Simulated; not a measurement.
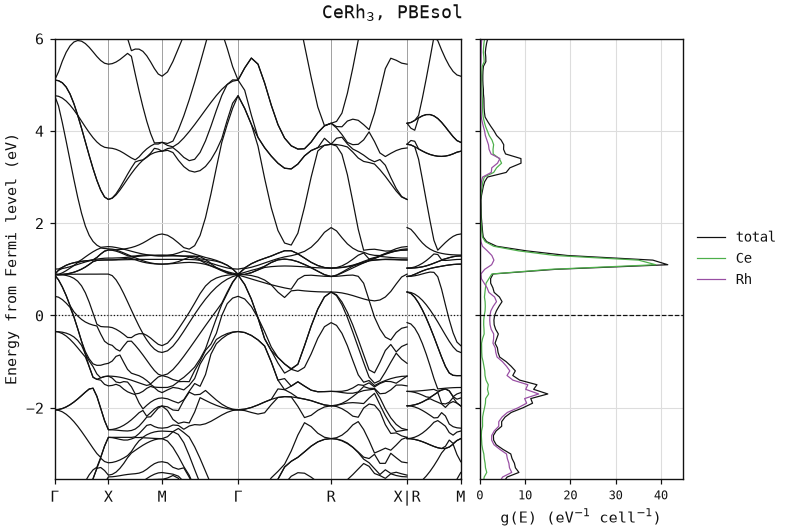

Band structure and density of states. Energies are counted from the Fermi level. The partial curves are projected on Löwdin-orthogonalised atomic shells.

**Which Bravais lattice do the labels of the path belong to?**

A simple cubic lattice: the path Γ–X–M–Γ–R–X|R–M runs through the special points of its Brillouin zone.

System: CeRh$_{3}$, space group Pm-3m (No. 221), 4 atoms in the cell, AuCu3 type.

```yaml
crystal:
  lattice:
    - [3.99909, 0.00000, 0.00000]
    - [0.00000, 3.99909, 0.00000]
    - [0.00000, 0.00000, 3.99909]
  atoms:
    - { symbol: Ce, position: [0.00000, 0.00000, 0.00000] }
    - { symbol: Rh, position: [0.00000, 0.50000, 0.50000] }
    - { symbol: Rh, position: [0.50000, 0.50000, 0.00000] }
    - { symbol: Rh, position: [0.50000, 0.00000, 0.50000] }
```

Method: DFT PBEsol, scalar-relativistic, plane waves, PAW, spin-polarised, 8×8×8 k mesh.

**Metal, semiconductor or insulator?**

A metal: 5 bands cross the Fermi level along this path.

**Where is the tallest peak in the window, and which states make it?**

The tallest peak in the window is at 1.1 eV; by projected weight it is Ce almost alone.

**Which states dominate at the Fermi level?**

By projected weight, the states within 0.3 eV of the Fermi level are Rh (70 %) and Ce (30 %).

**On which lines of the path do bands cross the Fermi level?**

Bands cross the Fermi level on every line of the path.

The run may have settled in a state above the lowest, so this need not be the ground state. Some starting moments didn't survive the run.

Run time: the run behind this (4 atoms in its input, 2 SCF iterations) took 27 s of wall time on 4 threads (processor not recorded). Command: `dft run input.yaml --threads 4 --pin off --max-ram 4096MiB --backend cpu --events-out ev --progress --plain --runs-dir out`. The program was a development build.
